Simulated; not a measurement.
**Run report: FeF3, density-of-states calculation (part 1 of 2)**

The run: density-of-states calculation of FeF3 (Pm-3m, 8 atoms in the cell). Method and program: DFT PBE, spin-orbit coupling, plane waves, PAW.

The structure was built on a prototype by a generator; it need not be a known phase.

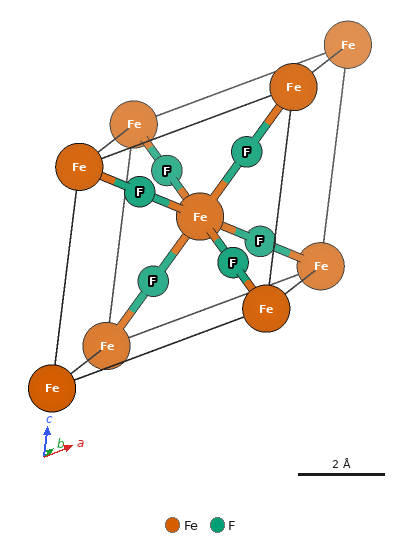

Fig. 1: The input geometry (ball-and-stick view of the reduced cell, seen slightly off an axis). An atom can appear more than once, as a periodic image.

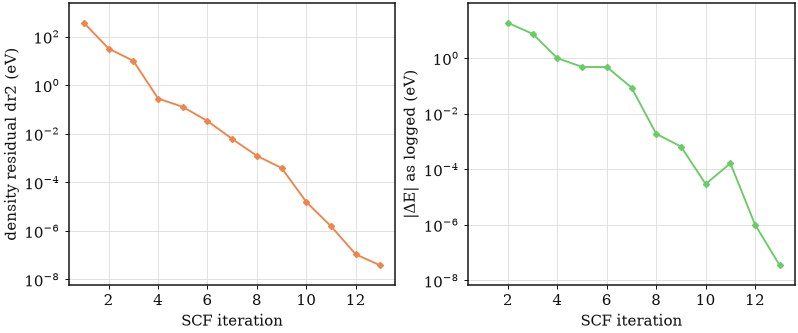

Fig. 2: Convergence of the self-consistent field: density residual dr2 and size of the energy change against the SCF iteration. The residual falls at every step.

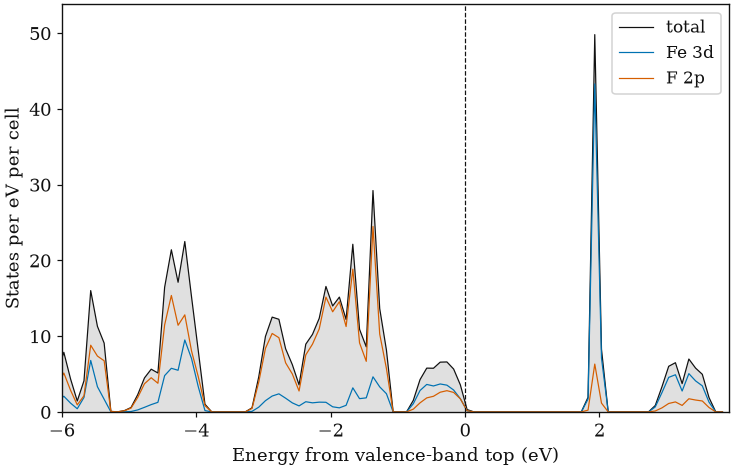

Fig. 3: Density of states (projected on Löwdin-orthogonalised atomic shells), with energies from the valence-band top. There is a gap of 1.86 eV on the k-point mesh.

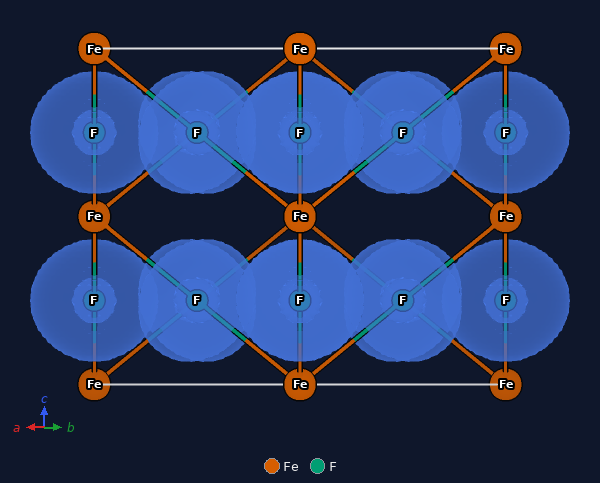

Fig. 4: Isosurface of the ELF at 0.7 (blue), seen along [110]. Core shells and regions of very low density are left out. Sticks mark near contacts. The outline is the calculation cell. Values along some short contacts: Fe–F (1.94 Å): the ELF is about 0.10 at the midpoint. The fields are those of the smooth PAW valence density.

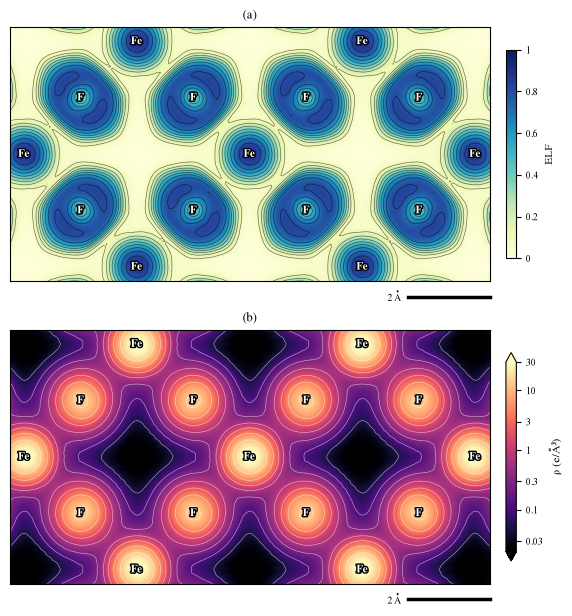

Fig. 5: (a) ELF; (b) valence charge density (pseudo) on the (100) plane of the calculation cell. Atoms in the plane: Fe and F. Fe–F (1.94 Å): ρ is about 0.6 e/Å³ halfway; the ELF is about 0.10 at the midpoint. Away from the nuclei the density in this plane falls to 0.006 e/Å³ at its lowest. The strong features right at Fe lie inside the PAW spheres (semicore, d or f shells) and say nothing about bonding.

The input that produced these results follows, with the program's output.

The input
```yaml
crystal:
  lattice:
    - [3.8899238884, 0.0, 3.8899238885]
    - [0.0, 3.8899238884, 3.8899238885]
    - [0.0, 0.0, 7.7798477769]
  atoms:
    - { symbol: Fe, position: [0.0, 0.0, 0.0], spin: 5.0, spin_axis: [0.0, 0.0, 1.0] }
    - { symbol: F, position: [0.5, 0.0, 0.75] }
    - { symbol: F, position: [0.0, 0.0, 0.25] }
    - { symbol: F, position: [0.0, 0.5, 0.75] }
    - { symbol: Fe, position: [0.0, 0.0, 0.5], spin: 5.0, spin_axis: [0.0, 0.0, -1.0] }
    - { symbol: F, position: [0.5, 0.0, 0.25] }
    - { symbol: F, position: [0.0, 0.0, 0.75] }
    - { symbol: F, position: [0.0, 0.5, 0.25] }
basis:
  ecutwfc: 420
  ecutrho_ratio: 4
kpoints:
  mp_grid: { grid: [8, 8, 4] }
hamiltonian:
  xc: pbe
scf:
  occupations: { method: gaussian, width: 0.05 }
output:
  forces: true
  stress: true
  eigenvalues: true
  populations: true
  dos: { projected: true, de: 0.02 }
  write_density: true
  write_potential: true
  elf: true
  volumetric_format: npy
magnetization:
  noncollinear: true
  spin_orbit: true
```

Launch command:
```bash
dft run input.yaml --threads 2 --pin off --max-ram 2662MiB --backend cpu --events-out ev --progress --plain --runs-dir out
```

Log
```
Warning: output.stress: scf.convergence.dr2_threshold = 1e-7 eV (the SCF's general default) is looser than the 8e-10 eV advised for a printed stress (1e-10 eV for each atom of the cell: 8). What an SCF threshold leaves in a stress goes as its square root, and in the free energy as the threshold itself, and one threshold admits the most on a small cell: of the crystals measured, under no hybrid functional and no lock of the moments, on runs that ended without the residual-converged pass, on stresses that held no estimate of that error, the worst erred by over 100 MPa in a component at 1e-7 eV an atom and by under 5 at 1e-10. Set scf.convergence.dr2_threshold to 8e-10 eV or tighter. The threshold is an SCF's pass mark: one that does not reach it within its budget of iterations ends unconverged, or closes short of it on a stop that the run arms, and scf.convergence.dr2_threshold's page says what that costs each kind of run
Engine: dft, aarch64-unknown-linux-gnu
Pseudopotentials: kind: paw_fr
Pseudopotential: Fe, paw_fr, valence charge 16, recommended cutoff 420 eV (normal), Fe.paw#standard-fr
Pseudopotential: F, paw_fr, valence charge 7, recommended cutoff 420 eV (normal), F.paw#standard-fr
Functional definition: PBE
  parameter kappa = 0.804
  parameter beta = 0.06672455060314922
  exchange = pbe_x(kappa = kappa, mu = beta*pi^2/3)
  correlation = pbe_c(beta = beta)
Crystal: 8 atoms, lattice volume = 117.721 Å³
Basis set: ecut = 420 eV, 2277 PW (Γ), exchange–correlation on 80×80×108 points (8 copies of the dense FFT grid, shifted against one another)
Bands: 90, of which v1, the nominal top of the filled ones, is band 74 counted from 1 (73 counted from 0)
Symmetry: 16 space group operations + 16 with time reversal
Magnetic group: BNS 140.550 (UNI 1210), of the structure as read, at distance tolerance 4.9e-5 Å
k-points: 39 of 256
Projection manifold: j_resolved (fully-relativistic pseudo-atomic orbitals)
Non-local potential: Fe, projectors of the file, l = 0: 3, l = 1: 4, l = 2: 6, l = 3: 2
Non-local potential: F, projectors of the file, l = 0: 2, l = 1: 4, l = 2: 2
PAW form: soft (Blöchl's): semilocal exchange-correlation on the pseudo side does not see the compensation charge
PAW one-centre angular grid: Fe, 590 points (default); XC on 64 Gauss nodes
PAW one-centre angular grid: F, 110 points (default); XC on 64 Gauss nodes
Initial density: superposition of atomic densities (chi_scale 0.1, normalization cell, long waves kept (reshape's long-wave potential 0.06 eV rms))
Starting moments: Σ|m| = 10 μB on 2 of 8 sites
Initial wavefunctions: pseudopotential atomic-orbital guess
Functional: x = pbe(κ = 0.804, μ = 0.2195149727645171), c = pbe(β = 0.06672455060314922)
```

Time and hardware: the PBE single point with spin-orbit coupling behind this (8 atoms in its input) took 2.4 min of wall time on 2 threads of Arm Neoverse V2, with a peak memory of 1.2 GiB. The host was shared, and the program was a development build.
